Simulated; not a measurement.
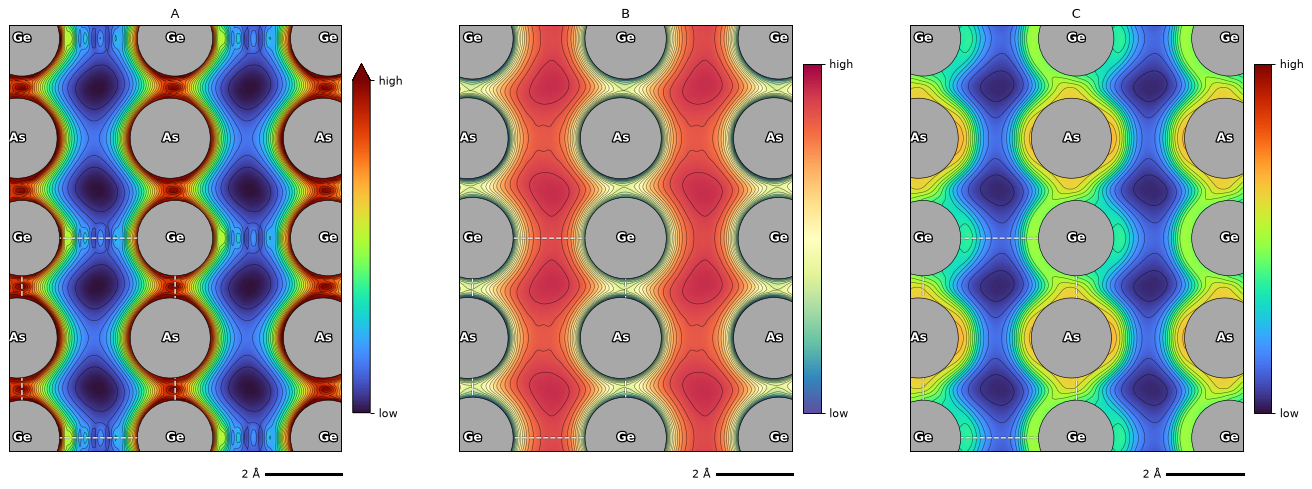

CdGeAs₂: 3 fields on the (100) plane of the calculation cell, with unlabelled colour scales. Grey discs cover the atomic cores.

Space group Pm (the run itself found P1); a cell that goes back to a database of computed crystals (as listed there, or changed since), not necessarily the ambient phase; started from the CaCeN2-123 prototype, which need not be the ambient phase; changed on purpose from its base cell (shaken).

Computed with an electronic-structure code, DFT, PBEsol, plane waves, PAW.

**The panels show electron localisation function, electrostatic potential energy of an electron and valence pseudo-density in some order. Assign them.**

Panel A: valence pseudo-density. Panel B: electrostatic potential energy of an electron (low next to the atoms, rising into the space between them). Panel C: electron localisation function. From the grid: Ge–As (2.66 Å): ρ at the midpoint is about 0.37 e/Å³; the ELF is about 0.60 at the midpoint.

Cost: the PBEsol relaxation behind this (8 atoms in its input) took 3.2 min of wall time on 2 threads of Arm Neoverse V2, with a peak memory of 0.55 GiB. The host was shared, so the time is rough. The program was a development build.
